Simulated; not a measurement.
System: Rh, space group Pm-3m (No. 221).

Structure:
```cif
data_structure
_symmetry_space_group_name_H-M 'P 1'
_symmetry_Int_Tables_number 1
_cell_length_a 2.5373
_cell_length_b 2.5373
_cell_length_c 2.5373
_cell_angle_alpha 90.000
_cell_angle_beta 90.000
_cell_angle_gamma 90.000
_cell_volume 16.33
loop_
_atom_site_label
_atom_site_type_symbol
_atom_site_fract_x
_atom_site_fract_y
_atom_site_fract_z
_atom_site_occupancy
Rh1 Rh 0.00000 0.00000 0.00000 1
```

Input of one of the runs behind the figure:
```
crystal:
  lattice:
    - [2.5030136805, 0.0, 0.0]
    - [0.0, 2.5030136805, 0.0]
    - [0.0, 0.0, 2.5030136805]
  atoms:
    - { symbol: Rh, position: [0.0, 0.0, 0.0] }
hamiltonian:
  xc: pbe
  pseudopotentials:
    kind: paw
    paw:
      Rh: "pseudopotentials/Rh.paw"
basis:
  ecutwfc: 420
  fft_grid_basis: typed
kpoints:
  mp_grid: { grid: [14, 14, 14], shift: [0, 0, 0] }
magnetization:
  spin_polarized: false
scf:
  occupations: { method: fermi_dirac, width: 0.1 }
  lower_state_search: "off"
output:
  stress: true
```

Launched with:
```bash
dft run input.yaml --threads 1 --pin off --max-ram 3584MiB --backend cpu --events-out ev --progress --plain --runs-dir out
```

Computed with an electronic-structure code: plane-wave DFT, scalar-relativistic PAW made under PBE with cores redone for the functional, no dispersion; the given relaxed cell is scaled uniformly, energy at zero smearing counts from the unscaled cell, pressure at the given Fermi-Dirac smearing is positive in compression. Level: PBE, no spin polarisation.

wave cutoff 420 eV; smearing width 0.1 eV; k mesh 14×14×14.

V(given) is 16.33 Å³/atom.

Describe the result: the energy change per atom and pressure against V/V(given). The V/V(given) takes the values 0.88, 0.92, 0.96, 1.00, 1.04, 1.08, 1.12.

A third-order Birch–Murnaghan fit gives V0 = 16.29 Å³/atom, B0 = 184 GPa and B′ = 5.1. The energy change per atom is 165 meV at V/V(given) 0.88 and 112 meV at 1.12; the lowest computed point is at V/V(given) 1.00 (0 meV). The pressure falls from 31.84 GPa at V/V(given) 0.88 to −15.45 GPa at 1.12, and changes sign near 1.00.

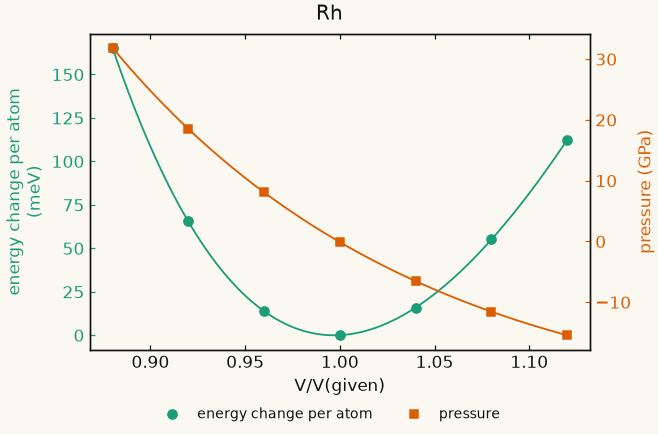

Cost: 7 timed runs behind this (PBE equation of state) took 2.5 to 3.6 s of wall time each (median 2.9 s), on one thread of Intel Xeon Platinum 8259CL (Skylake/Cascade Lake). The hosts were shared, and the program was a development build.
